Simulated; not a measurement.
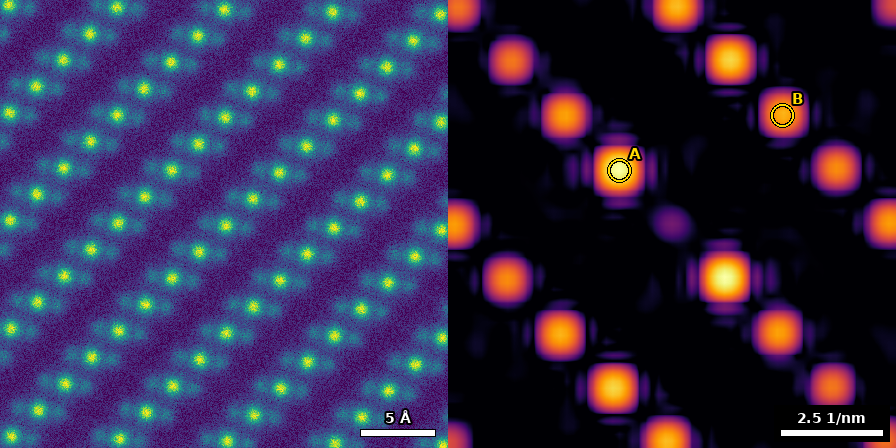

Integrated-DPC-like image of a crystal. Simulated as the projected potential of neutral atoms (B = 0.8 Å²) blurred by a 0.59 Å probe, the thin-sample limit of integrated differential phase contrast. The display is stretched by a gamma of 0.65; percentages refer to the linear signal. Shot noise was added.

The right panel is the modulus of the image's Fourier transform on a logarithmic scale.

> Which lattice spacings do the marked spots stand for, and what angle do A and B enclose?

A: 5.4 Å, B: 2.6 Å; A and B enclose about 90°.

The crystal is TaO₂ (P-3m1, No. 164) along [100]; the spots are (0 0 -1) and (0 -1 0). Model: the geometry relaxed at fixed volume with DFT PBEsol, scalar-relativistic, plane waves, PAW; the starting structure was generated, so it need not be a known form of this composition.

Run time: the PBEsol fixed-volume relaxation behind this (3 atoms in its input) needed 20 s of wall time on 4 threads (processor not recorded). The program was a development build.
